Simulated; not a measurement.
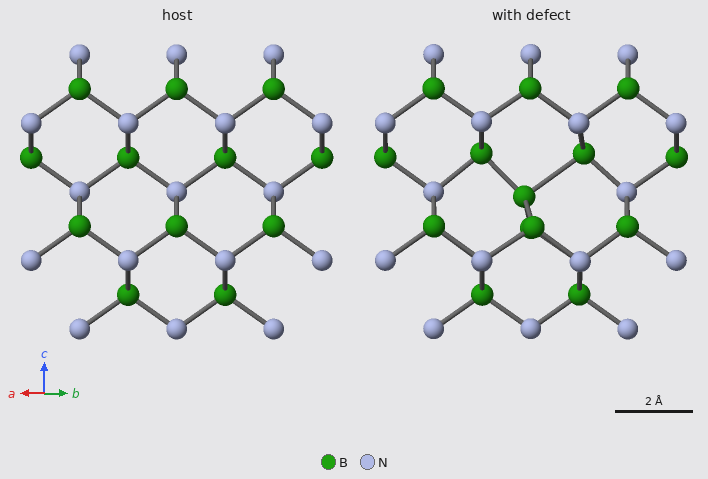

Left: perfect BN. Right: the same region with one point defect, after relaxing the atoms in a supercell of 64 sites. A ball-and-stick model of the atoms within 4.6 Å of one point, in a slice 3.4 Å thick across the line of sight, seen along [110].

Theory: DFT, PBEsol, PAW, plane waves. Set-up: plane-wave cutoff 420 eV; k-point mesh 1 × 1 × 1; mesh shifted by (0.25, 0.25, 0.25); no spin polarisation. Fermi-Dirac smearing of 0.01 eV. The axes drawn are those of the host's conventional cell.

What kind of defect was made?

A nitrogen atom is replaced by boron.

The charge state of the cell is 0.

What does the relaxation do around it?

In the host the N atom has 4 B at 1.56 Å; the B atom ends with 3 B at 1.59 to 1.60 Å. Of the host's atoms, a boron atom moves furthest from its site, by 0.16 Å. The B atom itself moves about 0.21 Å from where it was put, the exact value depending on how a shift of the host is counted.

Limits of the set-up: the periodic images lie only 7.2 Å apart, so the values are limited by the cell's size.

Run time: the PBEsol relaxation behind this (64 atoms in its input) took 6 s of wall time on one NVIDIA GB200 GPU, with 8 threads of Arm Neoverse V2. The machine was shared, so the time is rough. The program was a development build.
